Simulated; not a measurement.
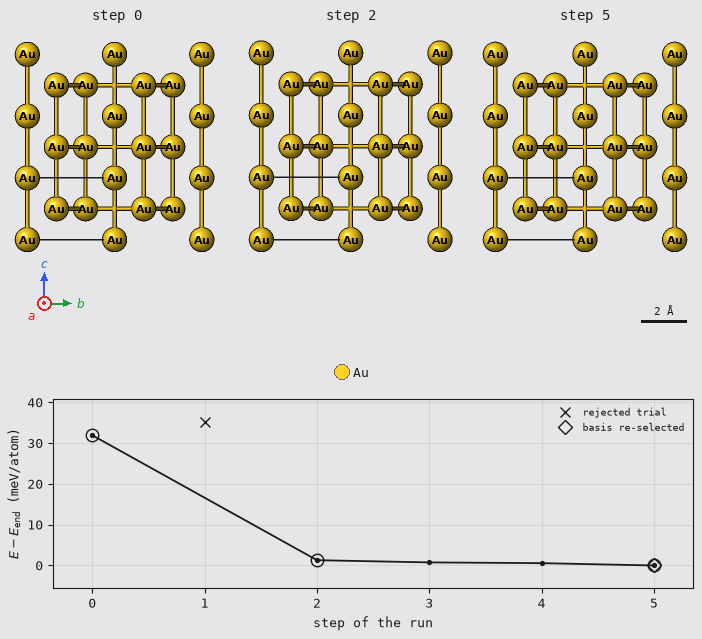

Frames of a relaxation of crystalline Au (a generated structure, set up in P6/mmm), marked on the history of the run. The picture is a ball-and-stick view of the cell of the calculation, repeated 1 × 2 × 3 with one cell outlined, seen along the a axis.

Phase: omega (AlB2-type).

All numbers below come from an electronic-structure code, DFT, r2SCAN, plane waves (500 eV) with PAW, scalar-relativistic.

Input
```yaml
crystal:
  lattice:
    - [4.5761069469, 0.0, 0.0]
    - [-2.2880534735, 3.9630248665, 0.0]
    - [0.0, 0.0, 2.8051535585]
  atoms:
    - { symbol: Au, position: [0.0, 0.0, 0.0] }
    - { symbol: Au, position: [0.3333333333, 0.6666666667, 0.5] }
    - { symbol: Au, position: [0.6666666667, 0.3333333333, 0.5] }
hamiltonian:
  xc: r2scan
  pseudopotentials:
    kind: paw
    paw:
      Au: "pseudopotentials/Au.paw"
basis:
  ecutwfc: 500
  fft_grid_basis: typed
kpoints:
  mp_grid: { grid: [8, 8, 11], shift: [0, 0, 0] }
magnetization:
  spin_polarized: false
scf:
  occupations: { method: fermi_dirac, width: 0.1 }
relax:
  max_steps: 60
  f_tol: 0.01
  cell: {}
```

Command:
```bash
dft run input.yaml --threads 1 --pin off --max-ram 3584MiB --backend cpu --events-out ev --progress --plain --runs-dir out
```

Q: Describe the path.

A: Over 3 accepted moves (5 points after the start) the energy falls by 31.9 meV per atom. All forces vanish by symmetry, so only the cell relaxes. The pressure goes from 9.68 to 0.01 GPa. The line search rejected the trial step at point 1 of the run, counted from 0. The SCF was repeated once at an unchanged geometry on a basis and grid sized afresh for the cell, which shifted the energy by 0.6 meV per atom at most. No atom moves by more than 0.005 Å relative to the cell. The drawn cell changes as follows: a = b 4.576 → 4.703 Å (+2.8 %), c 2.805 → 2.806 Å (0.0 %); the volume changes by +5.7 %. Near-neighbour distances that change, for instance: Au2–Au3 2.642 → 2.715 Å. The space group stays P6/mmm (No. 191). Energy changes below include the shifts from bases selected anew. From step 0 to 2: volume +5.6 %, energy −30.6 meV per atom. From step 2 to 5: energy −1.3 meV per atom.

```csv
step,"E − E(0), meV/atom","pressure, GPa","volume, Å³/atom",note
0,0.00,9.68,16.957,
1,3.30,-8.07,19.159,rejected
2,-30.64,0.10,17.908,
3,-31.19,-0.08,17.927,
4,-31.37,-0.01,17.918,
5,-31.94,0.01,17.918,"same geometry, new basis"
```

Time and hardware: the r2SCAN relaxation behind this (3 atoms in its input) took 78 s on one thread of Intel Xeon Platinum 8259CL (Skylake/Cascade Lake). The host was shared with other jobs. The program was a development build.
